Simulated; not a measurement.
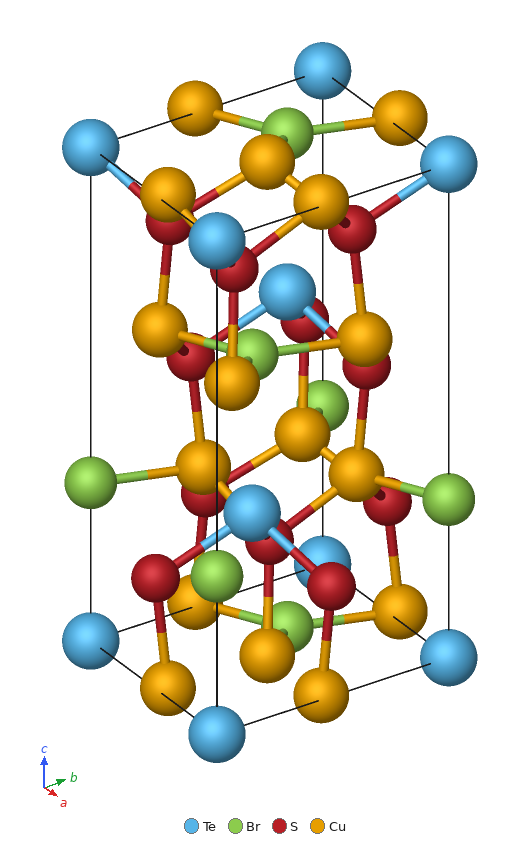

A ball-and-stick picture of a crystal structure, seen slightly off an axis. The wireframe shows the conventional unit cell. Cell: a = 7.33 Å, b = 7.33 Å, c = 10.36 Å, α = 90.00°, β = 90.00°, γ = 120.00°.

The picture shows a generated cell, made by putting these elements into a known structure type (the compound may or may not exist in this form); the geometry isn't optimised. It was run through an electronic-structure code as a DFT input.

Q: Characterise what is shown.

A: The structure is one of Cu3TeS3Br. Space group: R3m (No. 160). Lattice: rhombohedral (trigonal R). Content of the cell: 9 Cu, 3 Te, 9 S, 3 Br (Z = 3). Te is linked to three S in a trigonal pyramidal arrangement at about 2.4 Å. Br sits among three Cu in a trigonal planar arrangement at about 2.4 Å. S is linked to three Cu and one Te in a distorted tetrahedral arrangement (about 2.3 to 2.4 Å to Cu, 2.4 Å to Te). Around each Cu lie three S and one Br in a distorted tetrahedral arrangement (about 2.3 to 2.4 Å to S, 2.4 Å to Br). The bonds build a three-dimensional framework.

Method used: unnamed code, DFT, PAW plane waves, PBE. It ran with plane-wave cutoff 420 eV, k-points about 0.23 Å⁻¹ apart, cold smearing of 0.014 eV, no spin polarisation.

Q: Is the electronic structure metallic or gapped?

A: A semiconductor at this level, with a gap of 0.92 eV on the k-mesh.

Q: What charge does Bader's analysis assign to each element?

A: Cu +0.48 e; Te +1.08 e; S -0.68 e; Br -0.49 e.

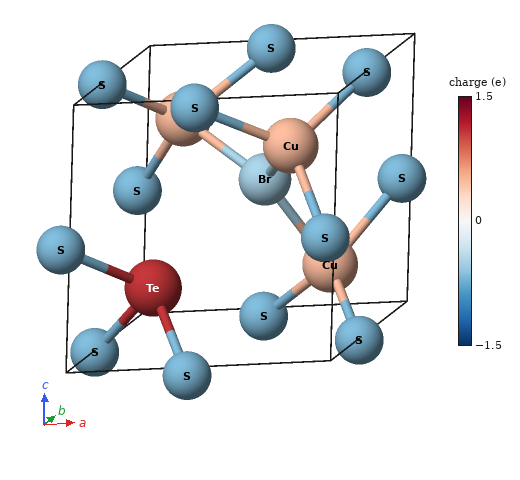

The atoms coloured by those charges. The run's cell of 8 atoms is drawn, so axes and origin can differ from the first picture.

Q: Has the structure come to rest?

A: No. The largest force is 0.88 eV/Å, on Te. The pressure is 4.5 GPa, so the cell would expand.

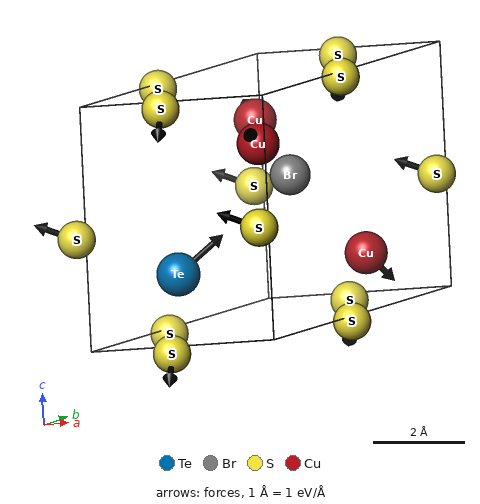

The forces as arrows. The run's cell of 8 atoms is drawn, so axes and origin can differ from the first picture.

Time and hardware: the run behind this (8 atoms in its input) took 3.3 min (wall time) on one thread (processor not recorded). The program was a development build.
